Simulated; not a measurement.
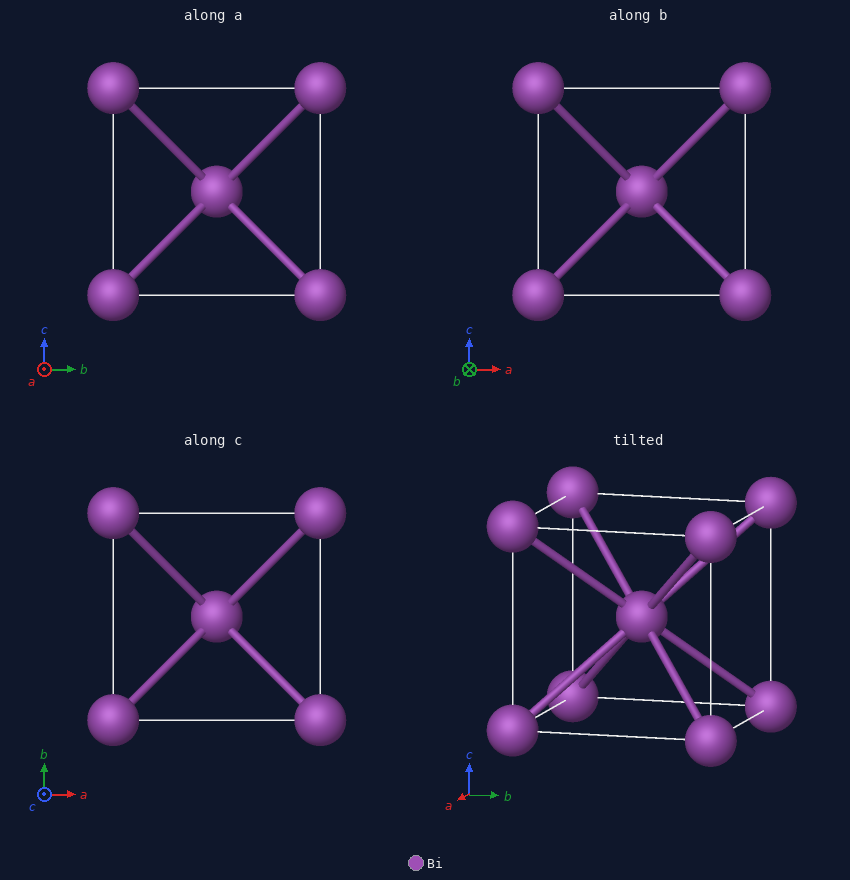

Drawn in the ball-and-stick manner and seen along the a axis, along the b axis, along the c axis and slightly off an axis. Thin lines show the conventional unit cell, with boundary atoms drawn in all their periodic places.

Lattice parameters: a = 4.0937 Å, b = 4.0937 Å, c = 4.0937 Å, α = 90.000°, β = 90.000°, γ = 90.000°.

> Convert the drawing into a CIF with its space group and independent sites.

```cif
data_structure
_symmetry_space_group_name_H-M 'I m -3 m'
_symmetry_Int_Tables_number 229
_cell_length_a 4.0937
_cell_length_b 4.0937
_cell_length_c 4.0937
_cell_angle_alpha 90.000
_cell_angle_beta 90.000
_cell_angle_gamma 90.000
_cell_volume 68.61
loop_
_atom_site_label
_atom_site_type_symbol
_atom_site_symmetry_multiplicity
_atom_site_Wyckoff_symbol
_atom_site_fract_x
_atom_site_fract_y
_atom_site_fract_z
_atom_site_occupancy
Bi1 Bi 2 a 0.0000 0.0000 0.0000 1
```

The starting point was a structure type filled with this element by a generator (whether the element takes this form wasn't checked). The cell was then set to another volume. A calculation with the program used it as input.

Time and hardware: the PBE single point behind this took 1.1 s (wall time) on 2 threads (processor not recorded). The program was a development build.
